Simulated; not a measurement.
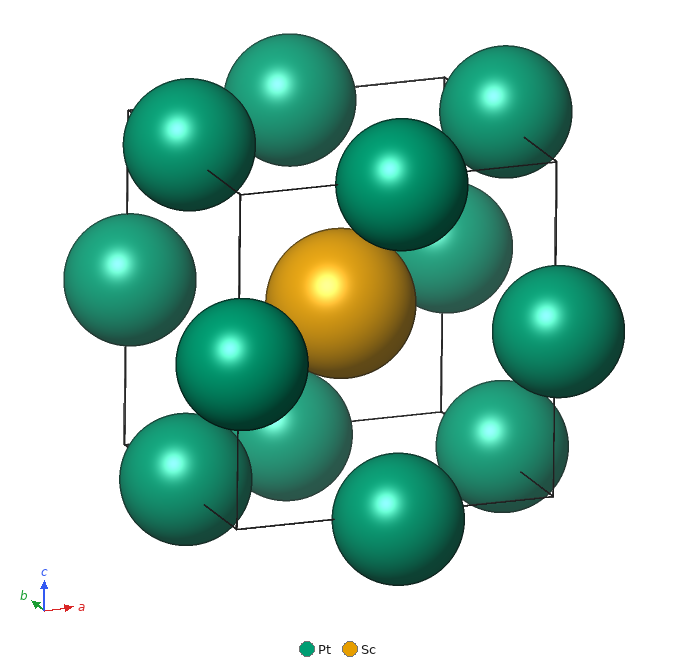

This spheres-only model is shown slightly off an axis. Atoms at the boundary of the unit cell (the box) are drawn once for each face, edge or corner they touch. Cell: a = 3.86 Å, b = 3.90 Å, c = 3.97 Å, α = 91.81°, β = 90.01°, γ = 87.53°.

The picture shows a generated cell, made by putting these elements into a known structure type (the compound may or may not exist in this form), with the atoms shaken; the geometry isn't optimised. It was run through an electronic-structure code as a DFT input.

Characterise what is shown.

Answer. The material is ScPt3. Symmetry: P1 (translations only). It is a distorted form of a primitive cubic structure, space group Pm-3m (No. 221) within 0.45 Å: Cu₃Au (L1₂) type. One cell contains 1 Sc, 3 Pt, 4 atoms in all. The neighbours of Pt are eight Pt and four Sc (about 2.6 to 2.9 Å to Pt, 2.6 to 2.9 Å to Sc). Each Sc atom is coordinated by twelve Pt in a distorted cuboctahedral arrangement at about 2.6 to 2.9 Å.

Theory: DFT, PAW plane waves, PBE, spin-orbit. Numerical settings: a kinetic-energy cutoff of 420 eV, k-point mesh 5×5×5, Fermi-Dirac smearing of 0.1 eV, no moments seeded, so the run stays non-magnetic, spinor wavefunctions.

What is the electronic character?

Answer. A metal: bands cross the Fermi level.

What net charge does each kind of atom have (Bader)?

Answer. Sc +1.60 e; Pt -0.53 e.

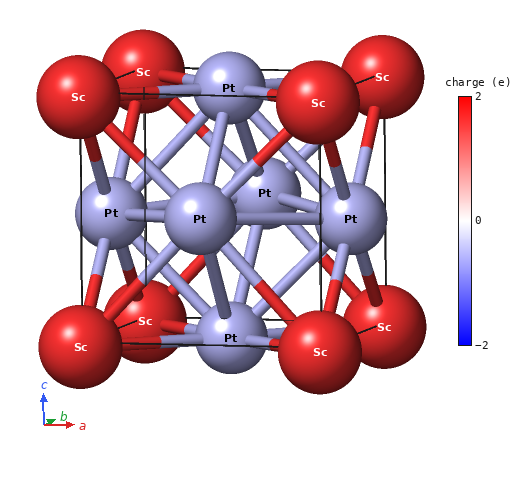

The atoms coloured by those charges. The run's cell of 4 atoms is drawn, so axes and origin can differ from the first picture.

Does the calculation find this structure at rest?

Answer. No. The largest force is 1.46 eV/Å, on Pt. The pressure is 19.4 GPa, so the cell would expand.

Time and hardware: the run behind this (4 atoms in its input) needed 60 s (wall time) on 2 threads of Intel Xeon Platinum 8375C (Ice Lake), with a peak memory of 0.89 GiB. Launch command: `dft run input.yaml --threads 2 --pin off --max-ram 5120MiB --backend cpu --events-out ev --progress --plain --runs-dir out`. The host was shared, so the time is rough. The program was a development build.
